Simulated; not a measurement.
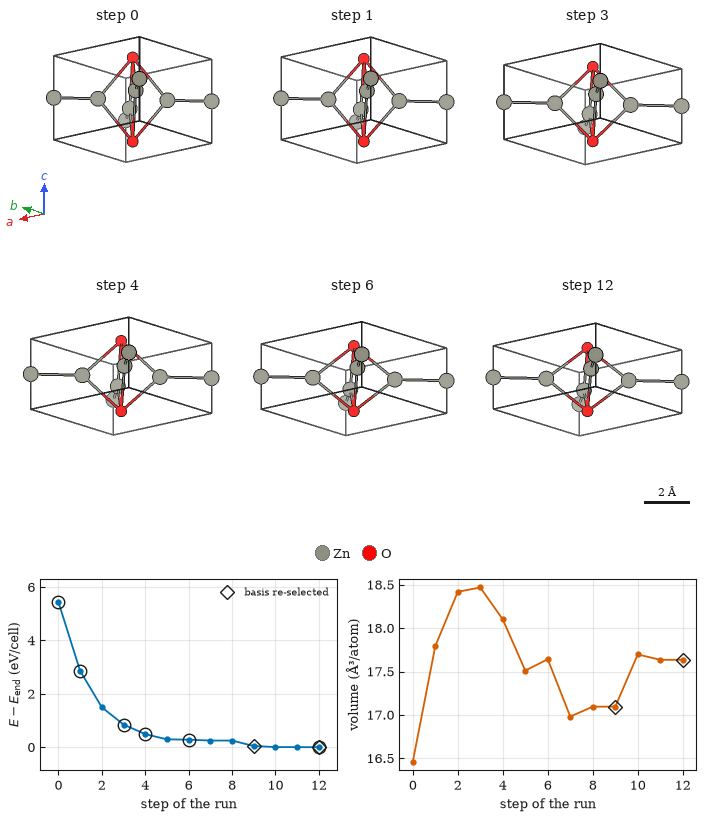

Frames of a relaxation of solid Zn5O (a generated structure, set up in P4/mmm) (coarse preliminary run), marked on the history of the run. Style: ball-and-stick. Shown: the cell of the calculation, from a free direction.

These are results of DFT PBE, scalar-relativistic, plane waves, PAW, not measurements.

Input file:
```yaml
crystal:
  lattice:
    - [5.02624013, 0.0, 0.0]
    - [0.0, 5.02624013, 0.0]
    - [0.0, 0.0, 3.90930165]
  atoms:
    - { symbol: Zn, position: [0.280308, 0.280308, 0.5] }
    - { symbol: Zn, position: [0.719692, 0.719692, 0.5] }
    - { symbol: Zn, position: [0.280308, 0.719692, 0.5] }
    - { symbol: Zn, position: [0.719692, 0.280308, 0.5] }
    - { symbol: Zn, position: [0.0, 0.0, 0.5] }
    - { symbol: O, position: [0.5, 0.5, 0.0] }
basis:
  ecutwfc: 420
kpoints:
  mp_grid: { grid: [4, 4, 4] }
hamiltonian:
  xc: pbe
scf:
  occupations: { method: gaussian, width: 0.1 }
  lower_state_search: "off"
output:
  forces: true
  stress: true
  eigenvalues: true
relax:
  adjacent_minimum: "off"
  f_tol: 0.04
  max_steps: 70
  cell: { stress_tol: 0.4 }
```

Command:
```bash
dft run input.yaml --threads 1 --pin off --max-ram 2560MiB --backend cpu --events-out ev --progress --plain --runs-dir out
```

> Describe the path.

The atoms keep their places relative to the cell (all moves are under 0.005 Å). Cell: a = b 5.026 → 5.994 Å (+19.3 %), c 3.909 → 2.945 Å (−24.7 %). Volume +7.1 %. Some distances before and after: Zn1–Zn3 2.208 → 2.630 Å, Zn1–Zn5 1.992 → 2.379 Å, Zn1–O6 2.502 → 2.372 Å. The space group stays P4/mmm (No. 123). The energy falls by 5.443 eV per cell of the calculation in 10 accepted moves (12 points after the start). Largest force component: 1.8 eV/Å at the start, 0.0084 eV/Å at the end. The pressure goes from 30.74 to −0.01 GPa. At 2 points the geometry stayed and the basis and grid were re-selected for the new cell (energy shift of 0.204 eV per cell of the calculation at most each time). Energy changes below include the shifts from bases selected anew. From step 0 to 1: Zn atoms move most (0.04 Å), volume +8.1 %, energy −2.581 eV per cell of the calculation. From step 1 to 3: volume +3.8 %, energy −2.010 eV per cell of the calculation. From step 3 to 4: volume −2.0 %, energy −0.360 eV per cell of the calculation. From step 4 to 6: Zn atoms move most (0.05 Å), volume −2.5 %, energy −0.208 eV per cell of the calculation. From step 6 to 12: Zn atoms move most (0.02 Å), energy −0.284 eV per cell of the calculation.

```tsv
step	E − E(0), meV/atom	largest force component, eV/Å	pressure, GPa	volume, Å³/atom	note
0	0.00	1.8409	30.74	16.460	
1	-430.11	0.2388	14.92	17.792	
2	-657.56	0.0505	6.43	18.419	
3	-765.18	0.1329	2.39	18.469	
4	-825.24	0.1507	0.67	18.101	
5	-857.89	0.1395	0.13	17.511	
6	-859.83	0.1928	-1.91	17.642	
7	-865.37	0.0257	0.13	16.981	
8	-865.55	0.0013	0.04	17.095	
9	-899.47	0.0207	2.47	17.095	same geometry, new basis
10	-905.93	0.0797	-0.08	17.697	
11	-906.37	0.0082	0.00	17.635	
12	-907.12	0.0084	-0.01	17.635	same geometry, new basis
```

Limits of the set-up: the k-point mesh may be coarse for a cell with partly filled bands; without a dispersion correction the spacing of layers or molecules that only dispersion holds together is unreliable.

The PBE cell relaxation behind this (6 atoms in its input) took 2.8 min of wall time on one thread of Intel Xeon at 2.5 GHz (Skylake/Cascade Lake), with a peak memory of 0.42 GiB. The host was shared with other jobs. The program was a development build.
